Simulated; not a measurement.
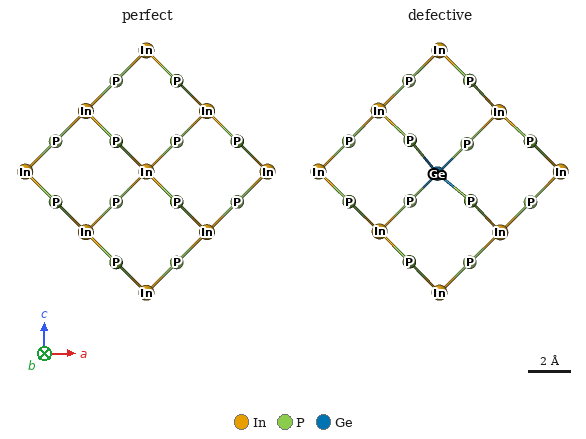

Left: perfect InP. Right: the same region with one point defect, after relaxing the atoms in a supercell of 64 sites. Style: ball-and-stick. Shown: the atoms within 6.0 Å of one point, in a slice 3.4 Å thick across the line of sight, along the b axis.

Theory: DFT, PBEsol, PAW, plane waves. Settings: plane-wave cutoff 420 eV; k-point mesh 1 × 1 × 1; mesh shifted by (0.25, 0.25, 0.25); no spin polarisation. Fermi-Dirac smearing of 0.01 eV. A uniform background neutralises the charged cell. The axes drawn are those of the host's conventional cell.

### Which defect is it?

An indium atom is replaced by germanium.

The charge state of the cell is −1.

### How does the lattice respond?

In the host the In atom has 4 P at 2.55 Å; the Ge atom ends with 4 P at 2.48 to 2.49 Å. Of the host's atoms, a phosphorus atom moves furthest from its site, by 0.22 Å. The Ge atom itself moves about 0.17 Å from where it was put, the exact value depending on how a shift of the host is counted.

Limits of the set-up: the cell is charged, on a uniform background, and energies carry no finite-size correction.

Run time: the PBEsol relaxation behind this (64 atoms in its input) took 6.7 s of wall time on one NVIDIA GB300 GPU, with 8 threads of Arm Neoverse V2. Launch command: `dft run in.yaml --threads 8 --pin off --max-ram 118750MiB --runs-dir r --events-out ev --progress --plain --backend cuda --devices 0,`. The machine was shared, and the program was a development build.
